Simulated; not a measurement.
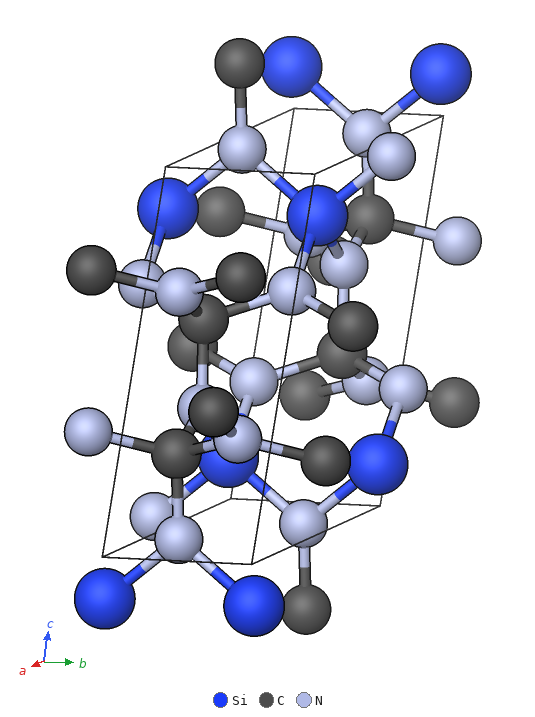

Crystal structure, ball-and-stick style, seen slightly off an axis. Atoms at the boundary of the conventional unit cell (the box) are drawn once for each face, edge or corner they touch. Neighbours across the faces are drawn wherever a bond reaches them.

SiC2N4, space group P2_1/m (No. 11), a = 6.779 Å, b = 2.579 Å, c = 6.865 Å, α = 90.00°, β = 119.10°, γ = 90.00°. The model was built from a structure type filled with these elements by a generator (whether the compound takes this form wasn't checked). Earlier steps of the study, as a rule a relaxation of our own, may have changed the cell and positions, so they can lie some per cent off the listed ones. An electronic-structure calculation with the program was run on it.

This one geometry was computed with an electronic-structure code (DFT, plane waves, PAW) at four levels of theory: r2SCAN, PBE, HSE06 and PBE0. It was relaxed beforehand with r2SCAN.

Which level gives the highest pressure at this volume, and what does that say about its equilibrium volume?

Highest: PBE (5.7 GPa), which points to the largest equilibrium volume. Lowest, with the smallest volume: HSE06 (-4.0 GPa) and PBE0 (-4.1 GPa). Levels within 0.5 GPa of each other can't be told apart.

How does the band gap change with the level of theory?

PBE: a gap of 2.51 eV, indirect; r2SCAN: a gap of 2.98 eV, indirect; HSE06: a gap of 3.95 eV, indirect; PBE0: a gap of 4.72 eV, indirect.

Collect the results in a table.

| level | cutoff (eV) | k-mesh of the run's cell | gap (eV) | pressure (GPa) |
| --- | --- | --- | --- | --- |
| r2SCAN | 500 | 4×10×4 | 2.98 | 0.0 |
| PBE | 420 | 4×10×4 | 2.51 | 5.7 |
| HSE06 | 420 | 4×6×4 | 3.95 | -4.0 |
| PBE0 | 420 | 4×6×4 | 4.72 | -4.1 |

Gaps are taken on the k-mesh, the band path or extra points of each run.

Wall times with 14 atoms in the input: PBE band structure, 5.5 s; r2SCAN single point, 6 s; HSE06 single point, 87 s; PBE0 single point, 1.9 min. They ran on one NVIDIA H100 GPU, with 2 threads of AMD EPYC 7R13 (Zen 3). Each time covers all that its run computed. The hosts were shared, so the times are rough. The program was a development build.
